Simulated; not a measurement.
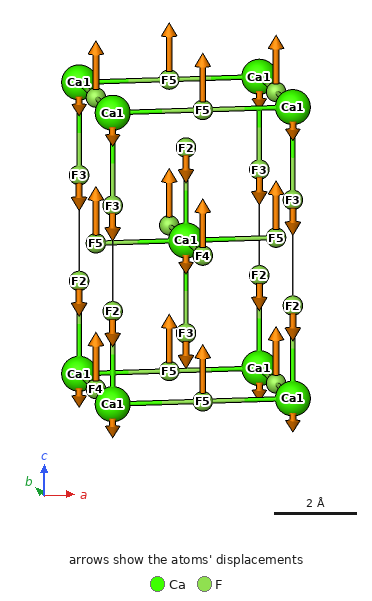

One vibrational mode of a crystal of CaF$_{4}$ (a generated structure) at the zone centre. The orange arrows give the relative displacements of the atoms. The picture is a ball-and-stick view of the conventional cell (2 times the calculation's cell), seen slightly off an axis. Lengths and directions refer to the drawn axes.

Method: DFT PBE+D3(BJ), scalar-relativistic, plane waves, PAW.

Input file:
```yaml
crystal:
  lattice:
    - [-2.2497934596, 2.2497934596, 3.62938776]
    - [2.2497934596, -2.2497934596, 3.62938776]
    - [2.2497934596, 2.2497934596, -3.62938776]
  atoms:
    - { symbol: Ca, position: [0.0, 0.0, 0.0] }
    - { symbol: F, position: [0.3186032276, 0.3186032276, 0.0], spin: 0.63 }
    - { symbol: F, position: [0.6813967724, 0.6813967724, 0.0], spin: 0.63 }
    - { symbol: F, position: [0.5, 0.0, 0.5], spin: 0.46 }
    - { symbol: F, position: [0.0, 0.5, 0.5], spin: 0.46 }
basis:
  ecutwfc: 420
kpoints:
  mp_grid: { grid: [12, 12, 12] }
hamiltonian:
  xc: pbe
  dispersion: d3bj
scf:
  occupations: { method: gaussian, width: 0.2 }
output:
  eigenvalues: true
  populations: true
magnetization:
  spin_polarized: true
phonons:
  method: dfpt
  eigenvectors: true
```

Command:
```bash
dft run input.yaml --threads 2 --pin off --max-ram 7168MiB --backend cpu --events-out ev --progress --plain --runs-dir out
```

The frequencies depend somewhat on the k-mesh and the smearing.

Question: Give the symmetry, activity and frequency of this mode.

Answer: This is the A₂u mode at 86i cm⁻¹, optical level 3 of 8, counted from below, infrared-active by symmetry. The F (4c) sublattice moves against the F (4e) and Ca sublattices, along c; it mainly bends the Ca–F bonds; the kinetic energy is shared as F 88 %, Ca 12 %. In this calculation the crystal has no gap, so free carriers would screen its infrared response. The frequency is imaginary, so the structure is unstable against this distortion. Freezing in the drawn pattern lowers the space group from I4/mmm to I4mm (No. 107).

Cost: the PBE+D3(BJ) phonon run behind this took 3.1 min of wall time on 2 threads of AMD EPYC 9R45 (Zen 5), with a peak memory of 2.4 GiB. The host was shared with other jobs. The program was a development build.
